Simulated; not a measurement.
This input was run:

```
crystal:
  lattice:
    - [0.0, 3.1936547969, 3.1936547969]
    - [3.1936547969, 0.0, 3.1936547969]
    - [3.1936547969, 3.1936547969, 0.0]
  atoms:
    - { symbol: Se, position: [0.0, 0.0, 0.0] }
    - { symbol: Na, position: [0.25, 0.25, 0.25] }
    - { symbol: Na, position: [0.75, 0.75, 0.75] }
kpoints:
  mp_grid: { grid: [6, 6, 6] }
  band_path:
    path:
      - [0.0, 0.0, 0.0]
      - [0.5, 0.0, 0.5]
      - [0.625, 0.25, 0.625]
      - [0.375, 0.375, 0.75]
      - [0.5, 0.5, 0.5]
      - [0.5, 0.25, 0.75]
    npoints: 1
hamiltonian:
  xc: r2scan
scf:
  occupations: { method: fixed }
  n_extra_bands: 4
output:
  forces: true
  stress: true
  eigenvalues: true
```

Run as:
```bash
dft run input.yaml --threads 4 --pin off --max-ram 3686MiB --backend cpu --events-out ev --progress --plain --runs-dir out
```

What will the density of states look like?

There is a gap; over the k points computed it is 3.26 eV (direct among those points). The upper group of valence states starts about 2.1 eV under the valence-band top (which lies at −1.6 eV on this axis), with a gap beneath it; it holds about 6 electrons a cell.

The cell is at 7 GPa in this functional.

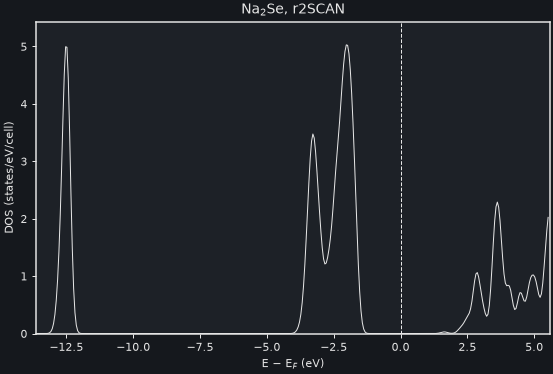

Density of states. Energies are counted from the Fermi level, put mid-gap where there is a gap. The curve is built from the levels of the k mesh with Gaussians 0.3 eV wide, which also blur the band edges.

Run time: the r2SCAN single point behind this (3 atoms in its input) took 1.8 s of wall time on 4 threads (processor not recorded). The program was a development build.
